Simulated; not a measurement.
## Nudged elastic band, with input and output: PdB$_{9}$N$_{9}$ (part 2 of 2)

The same run, continued: PdB$_{9}$N$_{9}$ (slab, 19 atoms in the cell); DFT PBEsol, scalar-relativistic, plane waves, PAW, no spin polarisation; cutoff 420 eV, 2×2×1 k-mesh, Gaussian smearing of 0.05 eV. One setting was made poor on purpose. It belongs to a series of runs on one base structure; here: band between the two ends.

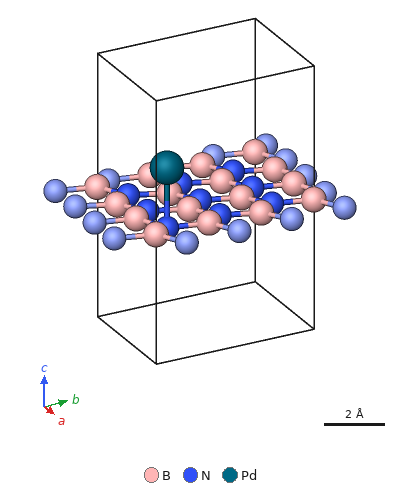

**Figure 1.** The structure as given in the input (ball-and-stick view of the cell of the calculation, with the vacuum cut short, seen slightly off an axis; neighbours outside the cell are drawn fainter).

### Output, continued
```
  k-point 1: bands = ["-83.2953", "-49.2779", "-49.1244", "-49.0917", "-19.7295", "-19.6468", "-18.7123", "-18.6780", "-17.3070", "-17.2408", "-17.1718", "-17.1345", "-17.0695", "-11.5239", "-10.7715", "-10.7167", "-10.6273", "-10.6129", "-8.1747", "-8.1065", "-8.0113", "-7.9291", "-7.8764", "-7.8596", "-7.3982", "-7.2047", "-6.7387", "-6.5483", "-6.5217", "-5.9991", "-5.9560", "-5.9084", "-5.8427", "-4.8436", "-4.7972", "-4.3005", "-4.0121", "-3.7396", "-3.7177", "-3.5237", "-2.0736", "-1.9423", "-1.9128", "-1.4317", "-1.1667", "0.5000", "2.1918", "2.4518", "2.7320", "2.8071", "2.9086", "2.9965", "3.5969", "3.9002", "3.9388", "4.2047", "4.5079", "4.5271", "5.1082", "5.1166", "5.8620", "6.1020", "6.3006", "6.4413"]
  k-point 2: bands = ["-83.2953", "-49.2779", "-49.1244", "-49.0917", "-19.7295", "-19.6467", "-18.7123", "-18.6780", "-17.3070", "-17.2408", "-17.1718", "-17.1345", "-17.0695", "-11.5239", "-10.7715", "-10.7166", "-10.6273", "-10.6129", "-8.1747", "-8.1065", "-8.0112", "-7.9292", "-7.8764", "-7.8596", "-7.3982", "-7.2046", "-6.7387", "-6.5483", "-6.5217", "-5.9992", "-5.9560", "-5.9084", "-5.8426", "-4.8436", "-4.7971", "-4.3004", "-4.0121", "-3.7396", "-3.7176", "-3.5237", "-2.0736", "-1.9423", "-1.9128", "-1.4317", "-1.1667", "0.5000", "2.1917", "2.4519", "2.7320", "2.8071", "2.9086", "2.9965", "3.5969", "3.9002", "3.9388", "4.2047", "4.5079", "4.5271", "5.1082", "5.1166", "5.8620", "6.1020", "6.3006", "6.4412"]
  k-point 3: bands = ["-83.2953", "-49.2779", "-49.1244", "-49.0917", "-19.7502", "-19.6218", "-18.7104", "-18.6861", "-17.2885", "-17.2602", "-17.1584", "-17.1351", "-17.0802", "-11.5125", "-10.7851", "-10.6913", "-10.6333", "-10.6266", "-8.2262", "-8.1190", "-7.9708", "-7.9435", "-7.8692", "-7.8561", "-7.3956", "-7.1685", "-6.7472", "-6.5170", "-6.5097", "-6.0539", "-5.9596", "-5.9371", "-5.8308", "-4.8586", "-4.7734", "-4.1811", "-4.1035", "-3.7525", "-3.6995", "-3.5319", "-2.1152", "-1.9152", "-1.8855", "-1.3676", "-1.2594", "0.5029", "2.0318", "2.5361", "2.8234", "2.8360", "2.8953", "3.0944", "3.5879", "3.8295", "3.9172", "4.1845", "4.5110", "4.5283", "5.1080", "5.1445", "5.8405", "6.0855", "6.3024", "6.3658"]
this run last wrote the band of iteration 8 to [file]
--- NEB band (3 images, 8 band iterations, 76 SCF iterations) ---
  forward barrier  = 0.226062 eV
  backward barrier = 0.226062 eV
  lagrangian_above_aufbau_ev (what the smearing adds, to first order; not taken off the barriers): saddle image -0.000000 eV, end points -0.000000 and -0.000000 eV
  climbing image's point = of an order that was not read
  energies are F+E_penalty+E_count in eV, relative to image 0
  image     s (Å)  Δ vs image 0  max|band force component| (eV/Å)
      0    0.0000      0.000000                                 —
  *   1    1.3030      0.226062                          3.599e-2
      2    2.6055     -0.000000                                 —
  climbing-image geometry (image 1):
  cell:  # Å, volume = 638.3574 Å³
    - [7.53, 0.0, 0.0]
    - [-3.765, 6.521171, 0.0]
    - [0.0, 0.0, 13.0]
  atoms:
    - { symbol: B, position: [0.0012302522073075303, -0.0021625190504970353, 0.079307458832984] }
    - { symbol: N, position: [0.2242781241490098, 0.10887935956524435, 0.07370672431047934] }
    - { symbol: B, position: [0.00040642362008672106, 0.33275128334162457, 0.08230774498662703] }
    - { symbol: N, position: [0.2247275663368032, 0.444702018125225, 0.07570571994274555] }
    - { symbol: B, position: [0.0009143987526975539, 0.6653284738207782, 0.07854867857855487] }
    - { symbol: N, position: [0.2232885967055497, 0.7763383855118485, 0.07685568629626191] }
    - { symbol: B, position: [0.3349156782287017, -0.0017576606773011458, 0.07557136672168376] }
    - { symbol: N, position: [0.5568196381950711, 0.10986952610171033, 0.07685593676913753] }
    - { symbol: B, position: [0.3353202386089287, 0.3319275694005638, 0.07930915684249429] }
    - { symbol: N, position: [0.5572247497369618, 0.44340366279669524, 0.0790917822242252] }
    - { symbol: B, position: [0.3352537231400292, 0.6666188601770735, 0.0769420026438719] }
    - { symbol: N, position: [0.5568347491373024, 0.776323162744273, 0.07733632529924636] }
    - { symbol: B, position: [0.6665397734746373, -0.0020954077389584076, 0.07693878912825322] }
    - { symbol: N, position: [0.8884565874962836, 0.10843045613660345, 0.07570290999401358] }
    - { symbol: B, position: [0.6678294683798358, 0.3322436737187155, 0.0785495331011394] }
    - { symbol: N, position: [0.8892512112105617, 0.4439067400829801, 0.07955527327718717] }
    - { symbol: B, position: [0.6679502872946466, 0.6652076025986868, 0.07857698103612624] }
    - { symbol: N, position: [0.8897542757054242, 0.7759331100825243, 0.07909031446274133] }
    - { symbol: Pd, position: [1.0910410876201615, 0.24213703826221047, 0.22927880555222752] }
```

### The last band as extended XYZ (Å, eV, eV/Å)
```
19
Lattice="7.5300 0.0000 0.0000 -3.7650 6.5212 0.0000 0.0000 0.0000 13.0000" Properties=species:S:1:pos:R:3:forces:R:3 image=0 energy=-11707.47794
B     0.0475   -0.0282    1.0613   -0.0014   0.0008   0.0006
N     1.2958    0.7073    1.0040    0.0013  -0.0002   0.0004
B    -1.2211    2.1692    1.0600    0.0001  -0.0019   0.0012
N     0.0399    2.8824    1.0032    0.0008   0.0008   0.0008
B    -2.4766    4.3269    1.0061    0.0000  -0.0001   0.0000
N    -1.2211    5.0517    1.0156    0.0000   0.0000   0.0007
B     2.5439   -0.0198    1.0062    0.0001   0.0001   0.0000
N     3.7921    0.7072    1.0041   -0.0010  -0.0001   0.0004
B     1.2913    2.1548    0.9884    0.0012   0.0006  -0.0006
N     2.5439    2.8780    0.9695    0.0002  -0.0001  -0.0003
B     0.0343    4.3269    1.0055    0.0004  -0.0002   0.0002
N     1.2880    5.0443    1.0032   -0.0003  -0.0011   0.0008
B     5.0402   -0.0282    1.0600    0.0018   0.0009   0.0011
N     6.3087    0.7044    0.9671    0.0001  -0.0002  -0.0033
B     3.7965    2.1548    0.9888   -0.0010   0.0006  -0.0005
N     5.0479    2.8824    1.0041   -0.0004   0.0008   0.0004
B     2.5439    4.3244    0.9884    0.0001  -0.0014  -0.0006
N     3.7997    5.0442    1.0040    0.0007  -0.0010   0.0004
Pd    6.3155    0.7003    3.0406   -0.0027   0.0016  -0.0012
19
Lattice="7.5300 0.0000 0.0000 -3.7650 6.5212 0.0000 0.0000 0.0000 13.0000" Properties=species:S:1:pos:R:3:forces:R:3 image=1 energy=-11707.25188
B     0.0174   -0.0141    1.0310   -0.0049   0.0046   0.0037
N     1.2789    0.7100    0.9582   -0.0047   0.0028   0.0060
B    -1.2497    2.1699    1.0700    0.0360  -0.0208  -0.0012
N     0.0179    2.9000    0.9842   -0.0029   0.0221  -0.0205
B    -2.4981    4.3387    1.0211    0.0000  -0.0066  -0.0026
N    -1.2416    5.0626    0.9991   -0.0031   0.0075  -0.0094
B     2.5285   -0.0115    0.9824    0.0092  -0.0053   0.0069
N     3.7792    0.7165    0.9991   -0.0080  -0.0011  -0.0095
B     1.2753    2.1646    1.0310   -0.0064   0.0019   0.0038
N     2.5265    2.8915    1.0282    0.0016  -0.0044   0.0019
B     0.0146    4.3471    1.0002   -0.0003  -0.0118   0.0172
N     1.2701    5.0625    1.0054   -0.0015   0.0009  -0.0152
B     5.0269   -0.0137    1.0002    0.0101   0.0062   0.0175
N     6.2818    0.7071    0.9841   -0.0207  -0.0086  -0.0206
B     3.7779    2.1666    1.0211    0.0057   0.0033  -0.0026
N     5.0248    2.8948    1.0342   -0.0123   0.0071   0.0079
B     2.5252    4.3379    1.0215   -0.0033   0.0019   0.0117
N     3.7785    5.0600    1.0282    0.0046   0.0008   0.0019
Pd    7.3039    1.5790    2.9806    0.0008  -0.0004   0.0031
19
Lattice="7.5300 0.0000 0.0000 -3.7650 6.5212 0.0000 0.0000 0.0000 13.0000" Properties=species:S:1:pos:R:3:forces:R:3 image=2 energy=-11707.47794
B     0.0339   -0.0231    0.9884    0.0001  -0.0014  -0.0006
N     1.2897    0.6967    1.0040    0.0007  -0.0010   0.0004
B    -1.2348    2.1455    1.0600    0.0018   0.0009   0.0011
N     0.0337    2.8781    0.9671    0.0001  -0.0002  -0.0033
B    -2.4785    4.3285    0.9888   -0.0010   0.0006  -0.0005
N    -1.2271    5.0561    1.0041   -0.0004   0.0008   0.0004
B     2.5434   -0.0206    1.0061    0.0000  -0.0001   0.0000
N     3.7989    0.7043    1.0156    0.0000   0.0000   0.0007
B     1.3025    2.1456    1.0613   -0.0014   0.0008   0.0006
N     2.5508    2.8810    1.0040    0.0013  -0.0002   0.0004
B     0.0339    4.3429    1.0600    0.0001  -0.0019   0.0012
N     1.2949    5.0562    1.0032    0.0008   0.0008   0.0008
B     5.0543   -0.0205    1.0055    0.0004  -0.0002   0.0002
N     6.3080    0.6968    1.0032   -0.0003  -0.0011   0.0008
B     3.7989    2.1539    1.0062    0.0001   0.0001   0.0000
N     5.0471    2.8810    1.0041   -0.0010  -0.0001   0.0003
B     2.5463    4.3285    0.9884    0.0012   0.0006  -0.0006
N     3.7989    5.0517    0.9695    0.0002  -0.0001  -0.0003
Pd    7.5705    2.8740    3.0406   -0.0027   0.0016  -0.0012
```

This output came from the following input.

### Input
```yaml
crystal:
  lattice:
    - [7.53, 0.0, 0.0]
    - [-3.765, 6.521171, 0.0]
    - [0.0, 0.0, 13.0]
  atoms:
    - { symbol: B, position: [0.00414597, -0.0043181, 0.08163552] }
    - { symbol: "N", position: [0.22631718, 0.10846139, 0.07723351] }
    - { symbol: B, position: [0.0041558, 0.33264118, 0.08153511] }
    - { symbol: "N", position: [0.22630227, 0.44201106, 0.07716913] }
    - { symbol: B, position: [0.00286417, 0.66351245, 0.07739459] }
    - { symbol: "N", position: [0.22516429, 0.77466367, 0.07812271] }
    - { symbol: B, position: [0.33631537, -0.00303627, 0.0773969] }
    - { symbol: "N", position: [0.55782432, 0.10845311, 0.0772412] }
    - { symbol: B, position: [0.33669906, 0.33042723, 0.07602955] }
    - { symbol: "N", position: [0.55850024, 0.44132718, 0.07457983] }
    - { symbol: B, position: [0.33631192, 0.66351603, 0.07734539] }
    - { symbol: "N", position: [0.55781668, 0.77352513, 0.07716972] }
    - { symbol: B, position: [0.66718758, -0.00432762, 0.08153917] }
    - { symbol: "N", position: [0.89181885, 0.10801083, 0.07438985] }
    - { symbol: B, position: [0.66940182, 0.33042576, 0.07606101] }
    - { symbol: "N", position: [0.89137499, 0.4420036, 0.07723799] }
    - { symbol: B, position: [0.66940036, 0.66312844, 0.07602873] }
    - { symbol: "N", position: [0.89136649, 0.7735104, 0.07723093] }
    - { symbol: Pd, position: [0.89240274, 0.10738304, 0.23389035] }
basis:
  ecutwfc: 420.0
kpoints:
  mp_grid: { grid: [2, 2, 1] }
hamiltonian:
  xc: pbesol
scf:
  occupations: { method: gaussian, width: 0.05 }
  lower_state_search: "off"
  max_iter: 81
neb:
  images: 1
  f_tol: 0.05
  max_iterations: 50
  order_check: false
  final_atoms:
    - { symbol: B, position: [0.0027337, -0.00353821, 0.07602873] }
    - { symbol: "N", position: [0.22469983, 0.10684375, 0.07723093] }
    - { symbol: B, position: [0.00052092, 0.32900573, 0.08153917] }
    - { symbol: "N", position: [0.22515219, 0.44134418, 0.07438985] }
    - { symbol: B, position: [0.00273516, 0.66375911, 0.07606101] }
    - { symbol: "N", position: [0.22470833, 0.77533695, 0.07723799] }
    - { symbol: B, position: [0.33619751, -0.0031542, 0.07739459] }
    - { symbol: "N", position: [0.55849763, 0.10799702, 0.07812271] }
    - { symbol: B, position: [0.33747931, 0.32901525, 0.08163552] }
    - { symbol: "N", position: [0.55965052, 0.44179474, 0.07723351] }
    - { symbol: B, position: [0.33748914, 0.66597453, 0.08153511] }
    - { symbol: "N", position: [0.55963561, 0.77534441, 0.07716913] }
    - { symbol: B, position: [0.66964526, -0.00315062, 0.07734539] }
    - { symbol: "N", position: [0.89115002, 0.10685848, 0.07716972] }
    - { symbol: B, position: [0.66964871, 0.33029708, 0.0773969] }
    - { symbol: "N", position: [0.89115766, 0.44178646, 0.0772412] }
    - { symbol: B, position: [0.6700324, 0.66376058, 0.07602955] }
    - { symbol: "N", position: [0.89183358, 0.77466053, 0.07457983] }
    - { symbol: Pd, position: [1.22573608, 0.44071639, 0.23389035] }
```

Launch command:
```bash
dft run input.yaml --threads 1 --pin off --max-ram 3072MiB --backend cpu --events-out ev --progress --plain --runs-dir out
```

### Results in brief

- outcome: converged
- highest image above the start: 0.226 eV
- highest image above the end: 0.226 eV
- electrons treated: 90
- hardware: 1 thread of Intel Xeon @ 2.50GHz (Skylake/Cascade Lake), 189 GiB of memory available, shared host
- wall time: 3.5 min
- peak memory: 0.89 GiB

### Notes

A deliberately poor setting: few images. The order of the saddle point was not checked.
